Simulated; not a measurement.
PtSe

```yaml
crystal:
  lattice:
    - [5.28036, 0.00000, 0.00000]
    - [0.00000, 5.28036, 0.00000]
    - [0.00000, 0.00000, 5.28036]
  atoms:
    - { symbol: Pt, position: [0.50000, 0.00000, 0.00000] }
    - { symbol: Pt, position: [0.00000, 0.50000, 0.00000] }
    - { symbol: Pt, position: [0.00000, 0.00000, 0.50000] }
    - { symbol: Pt, position: [0.50000, 0.50000, 0.50000] }
    - { symbol: Se, position: [0.00000, 0.00000, 0.00000] }
    - { symbol: Se, position: [0.50000, 0.50000, 0.00000] }
    - { symbol: Se, position: [0.50000, 0.00000, 0.50000] }
    - { symbol: Se, position: [0.00000, 0.50000, 0.50000] }
```

Space group Fm-3m; started from the rocksalt prototype, which need not be the ambient phase; changed on purpose from its base cell (volume × 1.040); computed pressure about −5 GPa in this cell; the program warned that a starting moment wasn't kept; spin-polarised, but the moments vanished.

Level of theory: DFT PBEsol, scalar-relativistic, plane waves, PAW.

Q: Predict the valence pseudo-density and electron localisation function between the atoms.

A: Pt–Se (2.64 Å): ρ at the midpoint is about 0.44 e/Å³; the ELF is about 0.40 at the midpoint and 0.25 at its lowest between the atoms.

Q: Metal or insulator at this level of theory?

A: It has no gap at the Fermi level in this calculation; for some compounds with open d or f shells that is a failure of the functional, or of the magnetic order tried, and not a property.

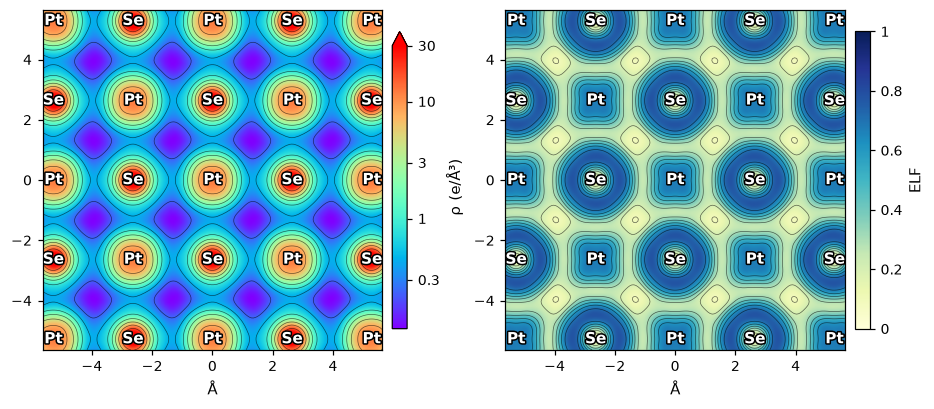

Computed valence pseudo-density and electron localisation function on the (001) plane of the conventional cell, in this order. 

In a PAW calculation such maps are meaningful between the atoms, not at the nuclei.

The PBEsol single point behind this (2 atoms in its input) took 3.7 s of wall time on 4 threads (processor not recorded). The command was `dft run input.yaml --threads 4 --pin off --max-ram 4096MiB --backend cpu --events-out ev --progress --plain --runs-dir out`. The program was a development build.
